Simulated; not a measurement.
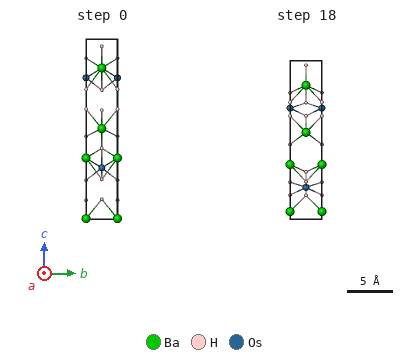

The structure of a crystal of Ba$_{2}$H$_{6}$Os (built on the Yb2Ge6Pd-38 type type) before (left) and after (right) a relaxation, at one scale.

A ball-and-stick model of the conventional cell (2 times the calculation's cell), seen along the a axis. Lengths and directions refer to the drawn axes.

These are results of DFT, PBEsol, plane waves, PAW, not measurements.

Input
```yaml
crystal:
  lattice:
    - [3.75014938, 0.0, 0.0]
    - [0.0, 1.75606935, 10.05898893]
    - [0.0, -1.75606935, 10.05898893]
  atoms:
    - { symbol: Ba, position: [0.0, 0.996719, 0.996719] }
    - { symbol: Ba, position: [0.0, 0.66021, 0.66021] }
    - { symbol: H, position: [0.0, 0.278839, 0.278839] }
    - { symbol: H, position: [0.0, 0.388915, 0.388915] }
    - { symbol: H, position: [0.5, 0.539577, 0.539577] }
    - { symbol: H, position: [0.5, 0.10596, 0.10596] }
    - { symbol: H, position: [0.5, 0.894011, 0.894011] }
    - { symbol: H, position: [0.5, 0.78315, 0.78315] }
    - { symbol: Os, position: [0.5, 0.214618, 0.214618] }
kpoints:
  mp_grid: { grid: [6, 6, 6] }
hamiltonian:
  xc: pbesol
scf:
  occupations: { method: fermi_dirac, width: 0.03 }
relax:
  f_tol: 0.01
  cell: {}
  max_steps: 120
```

Command:
```bash
dft run input.yaml --threads 4 --pin off --max-ram 4608MiB --backend cpu --events-out ev --progress --plain --runs-dir out
```

**What changed between the two?**

After 17 accepted moves (18 points after the start) the energy has fallen by 7.616 eV per cell of the calculation. The largest force component goes from 2.5 to 0.0064 eV/Å. The pressure goes from −1.65 to −0.02 GPa. The SCF was repeated once at an unchanged geometry on a basis and grid sized afresh for the cell, which shifted the energy by 8.1 meV per cell of the calculation at most. H6 moves most relative to the cell: 1.70 Å along −c. By element the largest moves are H 1.70 Å, Os 1.49 Å, Ba 0.79 Å. The volume changes by −17.6 %, with a 3.750 → 3.465 Å (−7.6 %), b 3.512 → 3.560 Å (+1.4 %), c 20.118 → 17.712 Å (−12.0 %). Among the contacts that change: H7–Os9 4.014 → 1.980 Å, H4–Os9 3.976 → 1.947 Å, Ba1–H6 2.889 → 4.752 Å, Ba2–Os9 2.792 → 3.560 Å. New near contacts form: H4–Os9 (3.98 → 1.95 Å), H7–Os9 (4.01 → 1.98 Å). Near contacts open: Ba1–H6 (2.89 → 4.75 Å). Bond angles that change, for instance: Ba2–H6–Os9 67.0° → 108.5°, Ba1–H5–Ba1 142.9° → 122.9°, Ba2–H3–Ba2 72.7° → 85.9°. The space group stays Amm2 (No. 38). The run took 2 min on 4 threads of Arm Neoverse V1, with other jobs on the host, peak memory 0.53 GiB.

Limits of the set-up: without a dispersion correction the spacing of layers or molecules that only dispersion holds together is unreliable.
